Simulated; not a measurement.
Geometry relaxation, with input and output: HfN (part 1 of 2)

System: HfN (2 atoms in the cell).
Method: DFT, PBE, PAW with the program's default frozen-core files, scalar-relativistic, no spin polarisation.

Its volume is 0.64 times that of the source entry. It belongs to a series of runs on one base structure; here: shape and atoms relaxed at 0.64 of the volume.

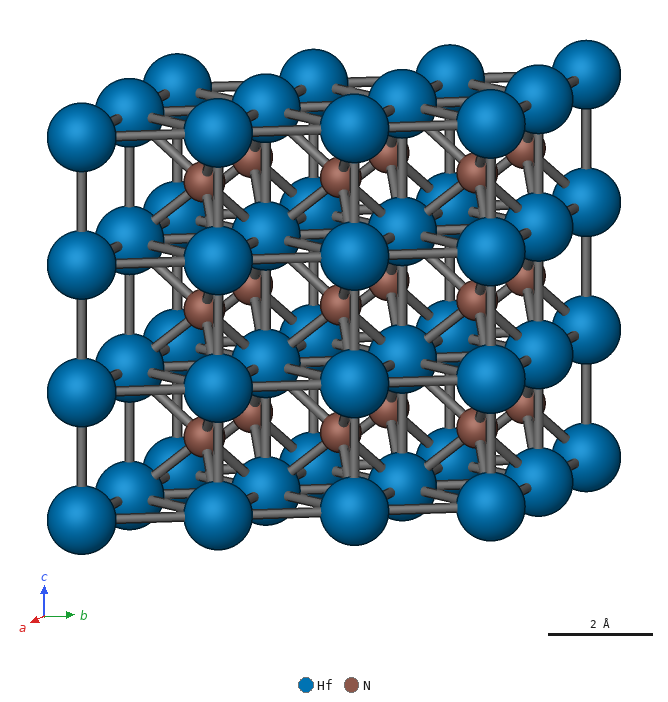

**Figure 1.** The starting structure (ball-and-stick view of the cell of the calculation, repeated 2 × 3 × 3, seen slightly off an axis). Near neighbours in the crystal (not all of them lie inside the picture): Hf has 8 Hf at 2.51 to 2.67 Å and 6 N at 1.99 Å; N has 6 Hf at 1.99 Å.

**Key numbers**

- outcome: converged
- space group (tolerance 0.01 Å): P-6m2 (187)
- electrons treated: 31
- free energy: −16103.1636 eV
- Fermi energy: 34.270 eV
- pressure: 254.87 GPa
- final volume: 15.52 Å³
- largest force (length of the vector) at the end: under 0.001 eV/Å
- final cell: a = 2.627 Å, b = 2.627 Å, c = 2.596 Å, α = 90.00°, β = 90.00°, γ = 120.00°
- hardware: 1 thread of Intel Xeon (Sapphire Rapids), 64 GiB of memory available, shared host
- wall time: 25 s
- peak memory: 0.47 GiB

Spin–orbit coupling is left out, which matters for Hf. The cell holds an odd number of electrons but the run has no spin polarisation. The cell is under a pressure of 255 GPa at this level, so it is not at its volume of zero pressure.

**Input**
```yaml
crystal:
  lattice:
    - [2.6726133519, 0.0, 0.0]
    - [-1.336306676, 2.3145510573, 0.0]
    - [0.0, 0.0, 2.5086483643]
  atoms:
    - { symbol: Hf, position: [0.0, 0.0, 0.0] }
    - { symbol: "N", position: [0.3333333333, 0.6666666667, 0.5] }
kpoints:
  mp_grid: { grid: [16, 16, 14] }
scf:
  occupations: { method: fermi_dirac, width: 0.1 }
hamiltonian:
  xc: pbe
  pseudopotentials: { kind: paw }
output:
  forces: true
  stress: true
  write_density: true
  write_potential: true
  elf: true
  volumetric_format: npy
relax:
  f_tol: 0.005
  max_steps: 30
  cell: { stress_tol: 0.29, fix: [volume] }
```

Command:
```bash
dft run input.yaml --threads 1 --pin off --max-ram 2048MiB --backend cpu --events-out ev --progress --plain --runs-dir out
```

**The program's output**
```
Engine: dft, x86_64-unknown-linux-gnu
Pseudopotentials: kind: paw
Pseudopotential: Hf, paw, valence charge 26, recommended cutoff 420 eV (normal), Hf.paw
Pseudopotential: N, paw, valence charge 5, recommended cutoff 420 eV (normal), N.paw
Functional definition: PBE
  parameter kappa = 0.804
  parameter beta = 0.06672455060314922
  exchange = pbe_x(kappa = kappa, mu = beta*pi^2/3)
  correlation = pbe_c(beta = beta)
Crystal: 2 atoms, lattice volume = 15.518 Å³
Basis set: ecut = 420 eV, 315 PW (Γ), exchange–correlation on 36×36×36 points (8 copies of the dense FFT grid, shifted against one another)
Bands: 20, of which v1, the nominal top of the filled ones, is band 16 counted from 1 (15 counted from 0)
Symmetry: 12 space group operations
Space group: P-6m2 (ITA 187), of the structure as read, at distance tolerance 2.5e-5 Å
k-points: 240 of 3584 (time reversal used)
Non-local potential: Hf, projectors of the file, l = 0: 3, l = 1: 2, l = 2: 2, l = 3: 3
Non-local potential: N, projectors of the file, l = 0: 2, l = 1: 2, l = 2: 1
PAW form: soft (Blöchl's): semilocal exchange-correlation on the pseudo side does not see the compensation charge
PAW one-centre angular grid: Hf, 590 points (default); XC on 64 Gauss nodes
PAW one-centre angular grid: N, 110 points (default); XC on 64 Gauss nodes
Initial density: superposition of atomic densities (neutral atoms: chi_scale 0, normalization atom), corrected by the library's trained network
Initial wavefunctions: pseudopotential atomic-orbital guess
Functional: x = pbe(κ = 0.804, μ = 0.2195149727645171), c = pbe(β = 0.06672455060314922)
SCF iter   1: F=—  HF=-16103.066672 eV  |F-HF|=—  |Δ(HF+E_count)|=         —  Δρ=1.49e-2  dr2=1.48e-2  ethr=1.77e-3  ⟨swp⟩=5.5  Hψ=22666  notcnv=0
preconditioner: auto → none  [metal: Δε(μ)=0.002 eV  Ē_g=21.303 eV  σ=0.100 eV  W_gap=0.01  n_scr=8 (ndim 8)  ℏωp=50.8 eV  f_vac=0.000  D(μ)=0.83/eV (n_scr^D=8)  sad-step TF]
SCF iter   2: F=—  HF=-16103.072663 eV  |F-HF|=—  |Δ(HF+E_count)|=   5.99e-3  Δρ=9.03e-3  dr2=6.39e-3  ethr=4.79e-5  ⟨swp⟩=2.8  Hψ=10275  notcnv=0
SCF iter   3: F=—  HF=-16103.079098 eV  |F-HF|=—  |Δ(HF+E_count)|=   6.43e-3  Δρ=2.89e-3  dr2=7.78e-4  ethr=2.06e-5  ⟨swp⟩=2.1  Hψ=9450  notcnv=0
SCF iter   4: F=—  HF=-16103.078369 eV  |F-HF|=—  |Δ(HF+E_count)|=   7.29e-4  Δρ=5.49e-4  dr2=1.66e-5  ethr=2.51e-6  ⟨swp⟩=2.3  Hψ=9578  notcnv=0
SCF iter   5: F=—  HF=-16103.078390 eV  |F-HF|=—  |Δ(HF+E_count)|=   2.12e-5  Δρ=1.42e-4  dr2=2.07e-6  ethr=5.36e-8  ⟨swp⟩=2.7  Hψ=9781  notcnv=0
SCF iter   6: F=—  HF=-16103.078390 eV  |F-HF|=—  |Δ(HF+E_count)|=   5.62e-8  Δρ=3.00e-5  dr2=7.75e-8  ethr=3.23e-10  ⟨swp⟩=9.8  Hψ=43529  notcnv=0
SCF iter   7: F=-16103.078390 eV  HF=-16103.078390 eV  |F-HF|=4.33e-10  |Δ(HF+E_count)|=   3.81e-8  Δρ=3.63e-6  dr2=8.10e-10  ethr=2.50e-10  ⟨swp⟩=9.6  Hψ=34783  notcnv=0
SCF 1 converged in 7 iterations: F = -16103.078390 eV  dr2 = 8.10e-10
  greatest PAW one-centre occupation: 0.998 electrons in one spin orbital (limit 2), on the Hf atom at site 0 (counted from 0), in its partial waves of l = 0
relax step   1: F+E_penalty+E_count = -16103.07838993 eV  Δ(F+E_penalty+E_count) = +0.000e0 eV  max|allowed force component| = 7.401e-17 eV/Å  Δτ_max = 0.0000 Å  P = +260.751 GPa  Ω = 15.518 Å³  fix = [volume]  reactions: volume +260.751 GPa  (7 SCF iters, dr2 threshold 1.00e-7 eV, accepted)
Initial density: handed on by an earlier stage of this run
Initial wavefunctions: those handed on with the density
iter 1 solved again at ethr=1.03e-4 eV; its pass at ethr=3.10e-3 eV (dr2=3.20e-2 eV) is discarded
SCF iter   1: F=—  HF=-16103.168867 eV  |F-HF|=—  |Δ(HF+E_count)|=         —  Δρ=1.46e-2  dr2=3.29e-2  ethr=1.03e-4  ⟨swp⟩=1.8  Hψ=31213  notcnv=0
preconditioner: auto → none  [metal: Δε(μ)=0.067 eV  Ē_g=21.273 eV  σ=0.100 eV  W_gap=0.17  n_scr=8 (ndim 8)  ℏωp=50.8 eV  f_vac=0.000  D(μ)=0.80/eV (n_scr^D=8)]
SCF iter   2: F=—  HF=-16103.157769 eV  |F-HF|=—  |Δ(HF+E_count)|=   1.11e-2  Δρ=5.19e-3  dr2=3.07e-3  ethr=1.03e-4  ⟨swp⟩=2.3  Hψ=7590  notcnv=0
SCF iter   3: F=—  HF=-16103.157020 eV  |F-HF|=—  |Δ(HF+E_count)|=   7.49e-4  Δρ=1.01e-3  dr2=4.22e-5  ethr=9.90e-6  ⟨swp⟩=2.0  Hψ=7982  notcnv=0
SCF iter   4: F=—  HF=-16103.157019 eV  |F-HF|=—  |Δ(HF+E_count)|=   5.50e-7  Δρ=1.89e-4  dr2=4.13e-6  ethr=1.36e-7  ⟨swp⟩=2.2  Hψ=8700  notcnv=0
SCF iter   5: F=—  HF=-16103.157013 eV  |F-HF|=—  |Δ(HF+E_count)|=   6.21e-6  Δρ=6.76e-5  dr2=3.65e-7  ethr=1.33e-8  ⟨swp⟩=3.2  Hψ=9853  notcnv=0
SCF iter   6: F=-16103.157013 eV  HF=-16103.157013 eV  |F-HF|=1.76e-8  |Δ(HF+E_count)|=   8.06e-8  Δρ=1.15e-5  dr2=1.28e-8  ethr=6.45e-10  ⟨swp⟩=9.6  Hψ=37036  notcnv=0
SCF 2 converged in 6 iterations: F = -16103.157013 eV  dr2 = 1.28e-8
  Residual-converged pass: ⟨swp⟩=1.0  Hψ=5763  notcnv=0  max |occ|·‖R‖ = 7.1e-9 eV (tolerance 1.0e-8 eV)  dr2=1.28e-8  dr2_onsite=2.09e-8  max |Δocc| = 1.7e-10
relax step   2: F+E_penalty+E_count = -16103.15701312 eV  Δ(F+E_penalty+E_count) = -7.862e-2 eV  max|allowed force component| = 6.476e-17 eV/Å  Δτ_max = 0.0000 Å  P = +253.324 GPa  Ω = 15.518 Å³  energy of the carried Pulay correction = -7.744e-5 eV  fix = [volume]  reactions: volume +253.324 GPa  (6 SCF iters, dr2 threshold 2.00e-7 eV, accepted)
iter 1 solved again at ethr=4.39e-6 eV; its pass at ethr=3.10e-3 eV (dr2=1.36e-3 eV) is discarded
SCF iter   1: F=—  HF=-16103.163448 eV  |F-HF|=—  |Δ(HF+E_count)|=         —  Δρ=3.01e-3  dr2=1.40e-3  ethr=4.39e-6  ⟨swp⟩=2.1  Hψ=26996  notcnv=0
preconditioner: auto → none  [metal: Δε(μ)=0.033 eV  Ē_g=21.273 eV  σ=0.100 eV  W_gap=0.08  n_scr=8 (ndim 8)  ℏωp=50.8 eV  f_vac=0.000  D(μ)=0.78/eV (n_scr^D=8)]
SCF iter   2: F=—  HF=-16103.162976 eV  |F-HF|=—  |Δ(HF+E_count)|=   4.72e-4  Δρ=1.05e-3  dr2=1.27e-4  ethr=4.39e-6  ⟨swp⟩=2.4  Hψ=6954  notcnv=0
SCF iter   3: F=—  HF=-16103.162940 eV  |F-HF|=—  |Δ(HF+E_count)|=   3.68e-5  Δρ=2.11e-4  dr2=1.85e-6  ethr=4.10e-7  ⟨swp⟩=2.1  Hψ=7999  notcnv=0
SCF iter   4: F=—  HF=-16103.162940 eV  |F-HF|=—  |Δ(HF+E_count)|=   4.83e-8  Δρ=6.78e-5  dr2=3.36e-7  ethr=5.97e-9  ⟨swp⟩=2.3  Hψ=8932  notcnv=0
iter 5 did not close the SCF: its close was put off for the readings that it lacked (scf_convergence_deferred on its scf_iter line)
SCF iter   5: F=-16103.162939 eV  HF=-16103.162939 eV  |F-HF|=6.62e-10  |Δ(HF+E_count)|=   2.57e-7  Δρ=1.21e-5  dr2=9.01e-9  ethr=1.09e-9  ⟨swp⟩=2.1  Hψ=8595  notcnv=0
SCF iter   6: F=-16103.162939 eV  HF=-16103.162939 eV  |F-HF|=8.37e-10  |Δ(HF+E_count)|=   1.87e-9  Δρ=2.13e-6  dr2=4.46e-10  ethr=2.91e-11  ⟨swp⟩=6.3  Hψ=33084  notcnv=0
SCF 3 converged in 6 iterations: F = -16103.162939 eV  dr2 = 4.46e-10
relax step   3: F+E_penalty+E_count = -16103.16293935 eV  Δ(F+E_penalty+E_count) = -5.926e-3 eV  max|allowed force component| = 1.295e-16 eV/Å  Δτ_max = 0.0000 Å  P = +254.818 GPa  Ω = 15.518 Å³  energy of the carried Pulay correction = -6.137e-5 eV  fix = [volume]  reactions: volume +254.818 GPa  (6 SCF iters, dr2 threshold 2.00e-7 eV, accepted)
Initial wavefunctions: pseudopotential atomic-orbital guess (no wavefunctions were taken with the density)
iter 1 solved again at ethr=2.26e-8 eV; its pass at ethr=3.10e-3 eV (dr2=7.00e-6 eV) is discarded
SCF iter   1: F=—  HF=-16103.163642 eV  |F-HF|=—  |Δ(HF+E_count)|=         —  Δρ=2.56e-4  dr2=9.41e-7  ethr=2.26e-8  ⟨swp⟩=5.0  Hψ=42736  notcnv=0
preconditioner: auto → none  [metal: Δε(μ)=0.027 eV  Ē_g=21.277 eV  σ=0.100 eV  W_gap=0.07  n_scr=8 (ndim 8)  ℏωp=50.8 eV  f_vac=0.000  D(μ)=0.79/eV (n_scr^D=8)]
SCF iter   2: F=—  HF=-16103.163643 eV  |F-HF|=—  |Δ(HF+E_count)|=   6.17e-7  Δρ=1.29e-4  dr2=2.22e-7  ethr=3.03e-9  ⟨swp⟩=2.4  Hψ=7889  notcnv=0
SCF iter   3: F=—  HF=-16103.163644 eV  |F-HF|=—  |Δ(HF+E_count)|=   9.57e-7  Δρ=1.29e-5  dr2=9.29e-9  ethr=7.17e-10  ⟨swp⟩=2.1  Hψ=8408  notcnv=0
iter 4 did not close the SCF: its close was put off for the readings that it lacked (scf_convergence_deferred on its scf_iter line)
SCF iter   4: F=-16103.163644 eV  HF=-16103.163644 eV  |F-HF|=2.84e-10  |Δ(HF+E_count)|=   4.70e-9  Δρ=3.58e-6  dr2=3.58e-10  ethr=3.00e-11  ⟨swp⟩=2.7  Hψ=9501  notcnv=0
iter 5 did not close the SCF: its close was put off for the readings that it lacked (scf_convergence_deferred on its scf_iter line)
SCF iter   5: F=-16103.163644 eV  HF=-16103.163644 eV  |F-HF|=1.46e-11  |Δ(HF+E_count)|=  6.64e-10  Δρ=6.53e-7  dr2=1.70e-11  ethr=1.15e-12  ⟨swp⟩=2.5  Hψ=9057  notcnv=0
SCF iter   6: F=-16103.163644 eV  HF=-16103.163644 eV  |F-HF|=1.82e-12  |Δ(HF+E_count)|=  2.18e-11  Δρ=7.35e-8  dr2=3.48e-13  ethr=1.00e-12  ⟨swp⟩=6.9  Hψ=30022  notcnv=0
SCF 4 converged in 6 iterations: F = -16103.163644 eV  dr2 = 3.48e-13
relax step   4: F+E_penalty+E_count = -16103.16364350 eV  Δ(F+E_penalty+E_count) = -7.042e-4 eV  max|allowed force component| = 1.665e-16 eV/Å  Δτ_max = 0.0000 Å  P = +254.868 GPa  Ω = 15.518 Å³  fix = [volume]  reactions: volume +254.868 GPa  stress off target by 8.15e-2 GPa on what of the cell is left free  SCF on the basis re-selected at this cell (its energy is not comparable with the rows above)  (6 SCF iters)
```

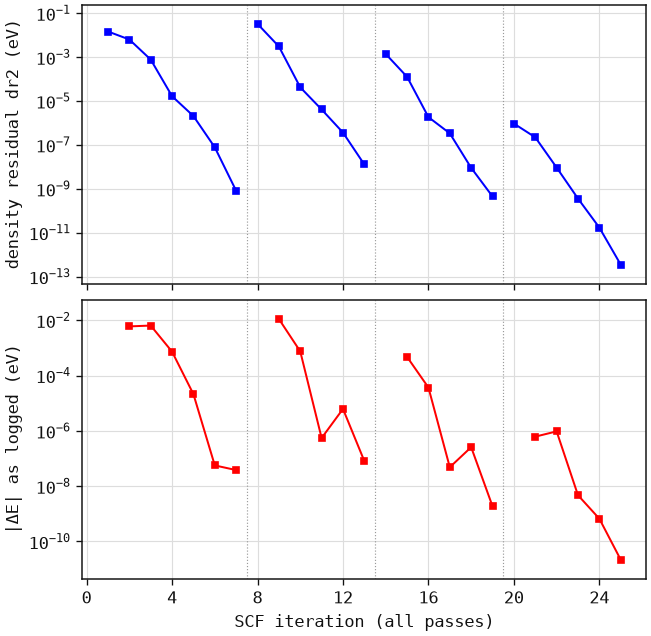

**Figure 2.** Convergence of the self-consistent field: density residual dr2 and size of the energy change against the SCF iteration. The dotted lines part the SCF passes of the relaxation: geometry steps, rejected trials and re-solves on a re-selected basis. The passes take 7, 6, 6 and 6 iterations.
